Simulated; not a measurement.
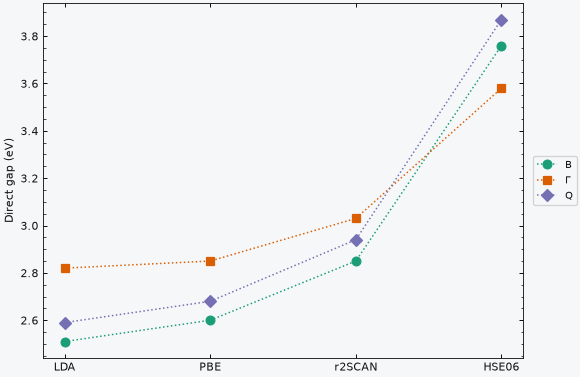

Direct gap at each named k point, by several methods on one cell of PtS$_{2}$, space group R-3m, 3 atoms in the primitive cell, relaxed with r2SCAN+rVV10; a = 3.529 Å, c = 16.569 Å (hexagonal axes). All runs are without spin-orbit coupling and carry no moments. In reduced coordinates of the cell that was run, B is (0.811, 0.5, 0.189) and Q is (0.655, 0.345, 0). The smallest gap is indirect or lies off these points.

```
method  program  B (eV)  Γ (eV)  Q (eV)
   LDA  unnamed    2.51    2.82    2.59
   PBE  unnamed    2.60    2.85    2.68
r2SCAN  unnamed    2.85    3.03    2.94
 HSE06  unnamed    3.76    3.58    3.87
```

**What does PBE0 give? It was run as: PBE0, built-in PAW set, 6×6×6 k mesh, 420 eV cutoff, fixed occupations.**

PBE0 keeps the long-range exact exchange that HSE06 screens off, so it lies above HSE06, here by 0.73 eV at B. PBE0 gives 4.49 eV at B, 4.27 eV at Γ and 4.60 eV at Q, which is +1.89 eV from PBE at B.

**Does PBE0 open these direct gaps by one amount over PBE?**

The shifts are +1.89 eV at B, +1.42 eV at Γ and +1.92 eV at Q, and at points that aren't plotted +1.90 eV (L), +1.76 eV (F) and +1.53 eV (Z): over the named points that both runs hold, a spread of 0.49 eV on a mean of 1.73 eV, so one shift describes them only roughly.

**How do the methods rank at B?**

From low to high: LDA 2.51, PBE 2.60, r2SCAN 2.85, HSE06 3.76, PBE0 4.49 eV.

Settings. LDA: built-in PAW set, 8×8×8 k mesh, 420 eV cutoff, fixed occupations. PBE: built-in PAW set, 8×8×8 k mesh, 420 eV cutoff, Fermi-Dirac smearing of 0.02 eV. r2SCAN: built-in PAW set, 8×8×8 k mesh, 500 eV cutoff, fixed occupations. HSE06: built-in PAW set, 6×6×6 k mesh, 420 eV cutoff, fixed occupations.

These are five of the 6 methods that were run on this cell. Spin-orbit coupling is left out, which matters for Pt. The usual form of PtS2 is the layered CdI2 type. LDA, r2SCAN, HSE06 and PBE0: the PAW data sets were made with another functional. LDA, GGA and most meta-GGA functionals understate gaps. HSE06 and PBE0: the k mesh is thin for exact exchange. Over all k points computed the smallest gap is 0.89 eV in LDA, 1.06 eV in PBE, 1.18 eV in r2SCAN, 1.77 eV in HSE06 and 2.44 eV in PBE0. In reduced coordinates of the cell that was run, L is (0.5, 0, 0), F is (0.5, 0.5, 0) and Z is (0.5, 0.5, 0.5).

Wall times with 3 atoms in the input: LDA single point, 3.1 s; PBE band structure, 3.9 s; r2SCAN single point, 7.7 s; PBE0 single point, 3.1 min; HSE06 single point, 3.2 min. They ran on 2 threads of Arm Neoverse V1. Launch command: `dft run input.yaml --threads 2 --pin off --max-ram 2211MiB --backend cpu --events-out ev --progress --plain --runs-dir out`. The times give a sense of scale, and aren't a controlled comparison. The hosts were shared, so the times are rough. The program was a development build.
